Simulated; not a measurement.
A series of calculations on ScAs

### Relaxation

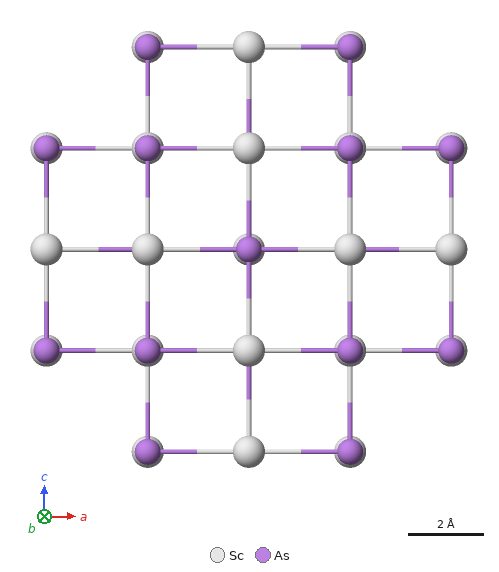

Starting structure of a crystal of ScAs (a generated structure, set up in Fm-3m). A ball-and-stick model of the conventional cell (4 times the calculation's cell), seen along the b axis. Lengths and directions refer to the drawn axes.

Case: cell and atoms relaxed from a first guess.

Computed with DFT, PBE, PAW with the program's default frozen-core files, scalar-relativistic.

The input:
```yaml
crystal:
  lattice:
    - [0.0, 2.7266969016, 2.7266969016]
    - [2.7266969016, 0.0, 2.7266969016]
    - [2.7266969016, 2.7266969016, 0.0]
  atoms:
    - { symbol: Sc, position: [0.0, 0.0, 0.0] }
    - { symbol: As, position: [0.5, 0.5, 0.5] }
kpoints:
  mp_grid: { grid: [13, 13, 13] }
scf:
  occupations: { method: fermi_dirac, width: 0.03 }
hamiltonian:
  xc: pbe
  pseudopotentials: { kind: paw }
output:
  forces: true
  stress: true
  write_density: true
  write_potential: true
  elf: true
  volumetric_format: npy
relax:
  f_tol: 0.005
  max_steps: 80
  cell: {}
```

Launched with:
```bash
dft run input.yaml --threads 1 --pin off --max-ram 2048MiB --backend cpu --events-out ev --progress --plain --runs-dir out
```

### Where does the relaxation end?

After 2 accepted moves (3 points after the start) the energy has fallen by 1.5 meV per atom. All forces vanish by symmetry, so only the cell relaxes. Pressure: 1.46 GPa at the start and −0.02 GPa at the end. The SCF was repeated once at an unchanged geometry on a basis and grid sized afresh for the cell, which shifted the energy by 0.1 meV per atom at most. The atoms keep their places relative to the cell (all moves are under 0.005 Å). Cell: a = b = c 5.453 → 5.484 Å (+0.6 %). Volume +1.7 %. Near-neighbour distances that change, for instance: Sc1–As2 2.727 → 2.742 Å. The space group stays Fm-3m (No. 225). The run took 11 s on 1 thread of Arm Neoverse V2 (shared host), peak memory 0.36 GiB.

The structure at the end:

```
Sc As
1.0
     0.00000    2.74205    2.74205
     2.74205    0.00000    2.74205
     2.74205    2.74205    0.00000
Sc As
1 1
Direct
  0.00000 0.00000 0.00000
  0.50000 0.50000 0.50000
```

### A change

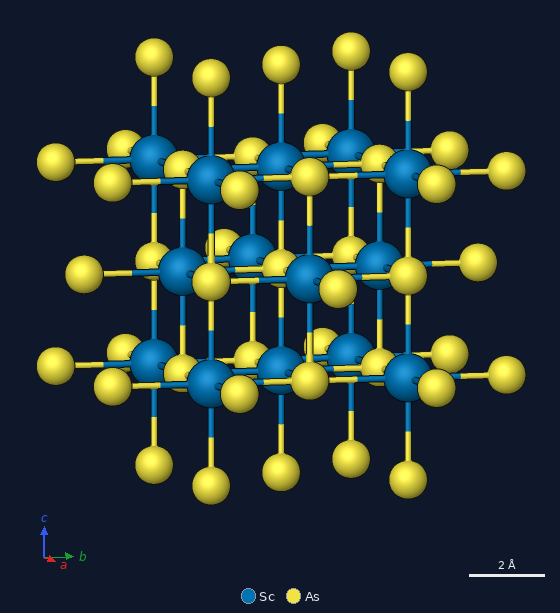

Reference structure: crystalline ScAs (a generated structure, set up in Fm-3m). A ball-and-stick model of the conventional cell (4 times the calculation's cell), seen slightly off an axis. Lengths and directions refer to the drawn axes.

Method: DFT, PBE, PAW with the program's default frozen-core files, scalar-relativistic. (plane-wave cutoff 420 eV; k-point mesh 13 × 13 × 13; occupations fermi dirac; smearing width 0.03 eV; no spin polarisation)

Change: The cell is strained by −2.0 % along [1 1 1] and +1.0 % across it (volume 0.0 %), the atoms keeping their fractional coordinates. No relaxation follows.

Q: Predict the response.

A: It costs 3.2 meV per atom. The pressure goes from 0.0 to 0.0 GPa. The principal stresses (compression positive) are 1.6 GPa along [1 1 1] and −0.8 GPa across it. All forces vanish by symmetry. The space group (tolerance 0.01 Å) goes from Fm-3m (No. 225) to R-3m (No. 166).

The changed structure in the same view:

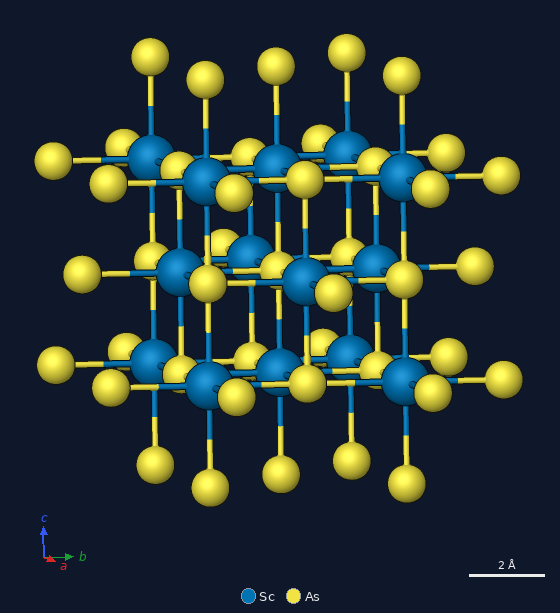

### Distortion

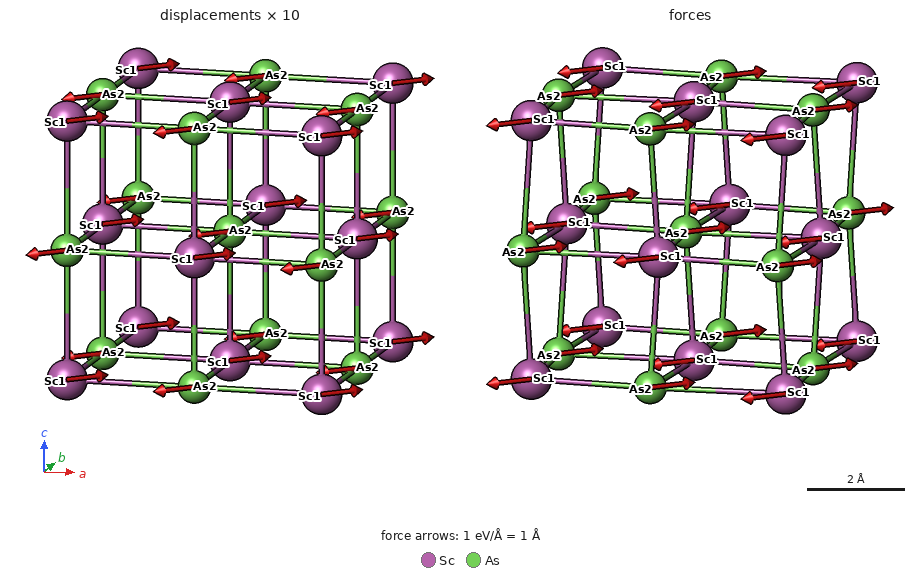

Left: solid ScAs (a generated structure, set up in Fm-3m), with red arrows for the displacements applied to it. Right: the displaced structure with the computed forces. Style: ball-and-stick. Shown: the conventional cell (4 times the calculation's cell), slightly off an axis. Lengths and directions refer to the drawn axes.

Computed with DFT, PBE, PAW with the program's default frozen-core files, scalar-relativistic. Set-up: plane-wave cutoff 420 eV; k-point mesh 13 × 13 × 13; occupations fermi dirac; smearing width 0.03 eV; no spin polarisation.

Describe the distortion and the response.

Atoms are displaced by 0.10 Å: As2 0.10 Å along [−1 −1 0], Sc1 0.10 Å along [1 1 0]. No relaxation follows. The energy rises by 55.0 meV per atom. The pressure goes from 0.0 to 1.5 GPa. The principal stresses (compression positive) are 3.1 GPa along [1 −1 0], 1.4 GPa along [1 1 0], none along the third axis. The largest forces, 1.1 eV/Å, act on Sc1 and As2; on Sc1 it points along [−1 −1 0]. The forces point straight back along the displacements (cosine −1.00). Some distances before and after: As–Sc 2.742 → 2.604 to 2.887 Å. The space group (tolerance 0.01 Å) goes from Fm-3m (No. 225) to Imm2 (No. 44).
